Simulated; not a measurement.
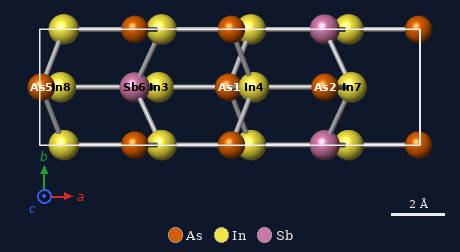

Solid In$_{4}$SbAs$_{3}$ (a generated structure, set up in Cm), before the relaxation. A ball-and-stick model of the conventional cell (2 times the calculation's cell), seen along the c axis. Lengths and directions refer to the drawn axes.

All numbers below come from DFT, r2SCAN, plane waves, PAW.

Input
```yaml
crystal:
  lattice:
    - [8.2552232153, -2.2243559974, 0.026431189]
    - [8.2552232153, 2.2243559974, 0.026431189]
    - [-3.602340107, 0.0, 6.8014923323]
  atoms:
    - { symbol: As, position: [1.0034791429, 1.0034791429, 0.6704303158] }
    - { symbol: As, position: [0.750270669, 0.750270669, 0.0850904905] }
    - { symbol: In, position: [0.1876605804, 0.1876605804, 0.8647791577] }
    - { symbol: In, position: [0.9370177632, 0.9370177632, 0.2733417086] }
    - { symbol: As, position: [0.4961556272, 0.4961556272, 0.1637249305] }
    - { symbol: Sb, position: [0.2507689163, 0.2507689163, 0.5815677931] }
    - { symbol: In, position: [0.6798411663, 0.6798411663, 0.3348905509] }
    - { symbol: In, position: [0.4448061347, 0.4448061347, 0.7761750527] }
kpoints:
  mp_grid: { grid: [6, 6, 4] }
hamiltonian:
  xc: r2scan
scf:
  occupations: { method: fermi_dirac, width: 0.02 }
relax:
  f_tol: 0.005
  cell: {}
```

Command:
```bash
dft run input.yaml --threads 4 --pin off --max-ram 6451MiB --backend cpu --events-out ev --progress --plain --runs-dir out
```

Question: Predict the outcome.

Answer: The atom that moves furthest relative to the cell is In7 (0.006 Å along [1 0 1]). Largest moves by element: In 0.006 Å, As 0.004 Å, Sb 0.004 Å. Cell: a 16.511 → 16.316 Å (−1.2 %), b 4.449 → 4.392 Å (−1.3 %), c 7.697 → 7.602 Å (−1.2 %). Volume −3.6 %. Among the contacts that change: As2–In4 2.729 → 2.694 Å, As1–In4 2.725 → 2.690 Å, As5–In7 2.686 → 2.652 Å, Sb6–In8 2.836 → 2.802 Å. The space group stays Cm (No. 8). After 4 accepted moves (5 points after the start) the energy has fallen by 6.6 meV per atom. Largest force component: 0.022 eV/Å at the start, 0.0011 eV/Å at the end. The pressure goes from −1.80 to 0.00 GPa. The SCF was repeated once at an unchanged geometry on a basis and grid sized afresh for the cell, which shifted the energy by 0.1 meV per atom at most. The run took 2.8 min on 4 threads of Arm Neoverse V2 (shared host), peak memory 1.9 GiB.

The structure at the end:

```
CELL_PARAMETERS angstrom
8.15779 -2.19592 0.02812
8.15779 2.19592 0.02812
-3.55817 0.00000 6.71739
ATOMIC_POSITIONS crystal
As 0.00376 0.00376 0.67051
As 0.75032 0.75032 0.08533
In 0.18781 0.18781 0.86490
In 0.93680 0.93680 0.27340
As 0.49589 0.49589 0.16361
Sb 0.25102 0.25102 0.58167
In 0.67940 0.67940 0.33440
In 0.44501 0.44501 0.77620
```

The end point in the same view:

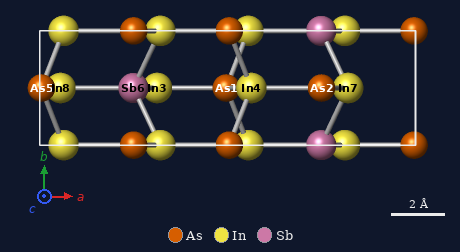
